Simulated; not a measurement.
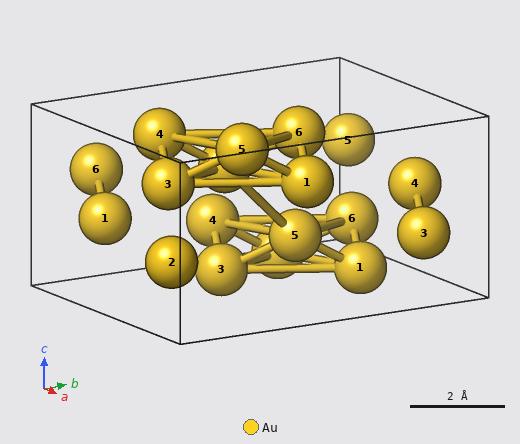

This is the input geometry for a relaxation of a crystal of Au (built on the S_148 type) (coarse preliminary run). A ball-and-stick model of the conventional cell (3 times the calculation's cell), seen slightly off an axis. Lengths and directions refer to the drawn axes.

Case: S type (R-3, No. 148).

Method: DFT PBE, scalar-relativistic, plane waves, PAW.

Input
```yaml
crystal:
  lattice:
    - [5.0043372497, 2.8892554582, 1.3092621468]
    - [-5.0043372497, 2.8892554582, 1.3092621468]
    - [0.0, -5.7785109164, 1.3092621468]
  atoms:
    - { symbol: Au, position: [0.5845, 0.351, 0.2465] }
    - { symbol: Au, position: [0.2465, 0.5845, 0.351] }
    - { symbol: Au, position: [0.351, 0.2465, 0.5845] }
    - { symbol: Au, position: [0.4155, 0.649, 0.7535] }
    - { symbol: Au, position: [0.7535, 0.4155, 0.649] }
    - { symbol: Au, position: [0.649, 0.7535, 0.4155] }
basis:
  ecutwfc: 420
kpoints:
  mp_grid: { grid: [6, 6, 6] }
hamiltonian:
  xc: pbe
scf:
  occupations: { method: gaussian, width: 0.1 }
  lower_state_search: "off"
output:
  forces: true
  stress: true
  eigenvalues: true
relax:
  adjacent_minimum: "off"
  f_tol: 0.04
  max_steps: 70
  cell: { stress_tol: 0.4 }
```

> Where does the relaxation end?

The largest moves relative to the cell, 0.78 Å, are those of Au1, Au2, Au3, Au4, Au5 and Au6. Au6 goes along [−1 0 3]. The drawn cell changes as follows: a = b 10.009 → 9.041 Å (−9.7 %), c 3.928 → 4.749 Å (+20.9 %); the volume changes by −1.3 %. Some distances before and after: Au1–Au4 4.008 → 2.968 Å, Au1–Au5 1.922 → 2.906 Å, Au1–Au5 (another image) 3.547 → 2.904 Å, Au1–Au2 3.201 → 2.810 Å. New near contacts form: Au1–Au4 (4.01 → 2.97 Å), Au2–Au5 (4.01 → 2.97 Å), Au3–Au6 (4.01 → 2.97 Å). Among the angles between lasting bonds that change: Au5–Au1–Au6 102.6° → 59.8°, Au3–Au1–Au4 106.2° → 84.4°, Au4–Au1–Au6 161.3° → 140.3°. The space group (tolerance 0.01 Å) goes from R-3 (No. 148) to R-3c (No. 167). The energy falls by 44.758 eV per cell of the calculation in 10 accepted moves (12 points after the start). The largest force component goes from 31 to 0.0051 eV/Å. The pressure goes from 180.57 to −0.24 GPa. The SCF was repeated twice at an unchanged geometry on a basis and grid sized afresh for the cell, which shifted the energy by 32.9 meV per cell of the calculation at most. The run took roughly 2.1 core-minutes on a shared host.

Final geometry:

```
CELL_PARAMETERS angstrom
4.52047 2.60989 1.58313
-4.52047 2.60989 1.58313
0.00000 -5.21979 1.58313
ATOMIC_POSITIONS crystal
Au 0.43495 0.25004 0.06477
Au 0.06477 0.43495 0.25004
Au 0.25004 0.06477 0.43495
Au 0.56505 0.74996 0.93523
Au 0.93523 0.56505 0.74996
Au 0.74996 0.93523 0.56505
```

The end point in the same view:

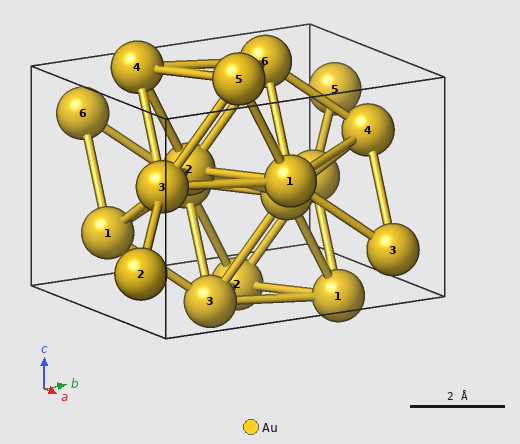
